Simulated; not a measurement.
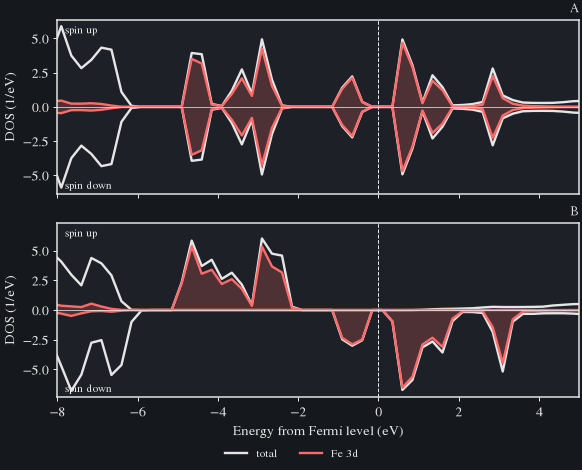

Spin-resolved densities of states of FeF₂, space group P4_2/mnm, 6 atoms in the cell, in two magnetic states on the same cell (spin down negative; each from its own Fermi level). DFT with r2SCAN, PAW plane waves, spin-polarised, 5×5×8 k mesh.

Which panel is which state: ferromagnetic and antiferromagnetic?

Answer. A is antiferromagnetic (net moment 0.0 μB, local moments 7.7 μB in all, gap 1.01 eV); B is ferromagnetic (net moment 8.0 μB, local moments 8.0 μB in all, gap 0.81 eV). Unequal spin channels mark a net moment; equal ones mean that moments cancel or are absent.

Which of these states is lowest in energy?

Answer. The antiferromagnetic one; the ferromagnetic state lies 12 meV an atom higher. Other orders weren't compared here.

The structure was built from a prototype or by substitution, so it need not be a known phase.

Of two timed runs behind this (inputs of 6 atoms), the shorter needed 82 s of wall time and the longer 1.9 min, on one thread (processor not recorded). The program was a development build.
